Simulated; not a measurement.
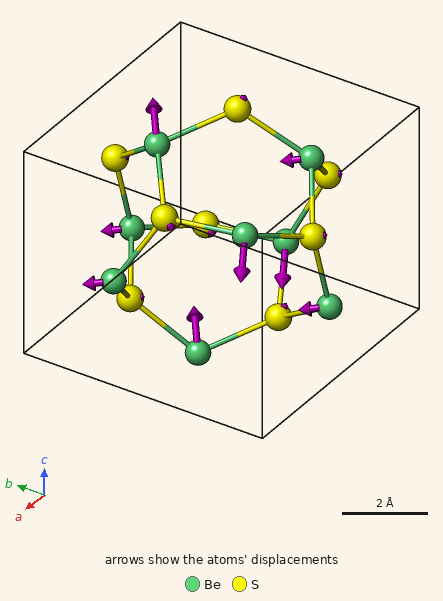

One vibrational mode of crystalline BeS (a generated structure) at the zone centre. Displacements are drawn as purple arrows; their common scale and sign are arbitrary. A ball-and-stick model of the conventional cell (2 times the calculation's cell), seen from a free direction. Lengths and directions refer to the drawn axes.

The calculation used DFT PBE, scalar-relativistic, plane waves, PAW. Set-up: plane-wave cutoff 420 eV; k-point mesh 6 × 6 × 6; occupations fixed; no spin polarisation.

Frequencies are those without the non-analytic (LO–TO) term.

> Describe the mode and give its frequency.

This is the E mode (doubly degenerate; one member of the set is drawn) at 542 cm⁻¹, optical level 10 of 15, counted from below (close levels taken together), infrared- and Raman-active by symmetry. It stretches the Be–S bonds (2.10 Å); the kinetic energy is shared as Be 92 %, S 8 %. Its infrared intensity is 6.2 (D/Å)²/amu for the set.

Run time: the PBE phonon run behind this took 18 min of wall time on one thread of Arm Neoverse V1, with a peak memory of 1.6 GiB. The command was `dft run input.yaml --threads 1 --pin off --max-ram 2560MiB --backend cpu --events-out ev --progress --plain --runs-dir out`. The host was shared, and the program was a development build.
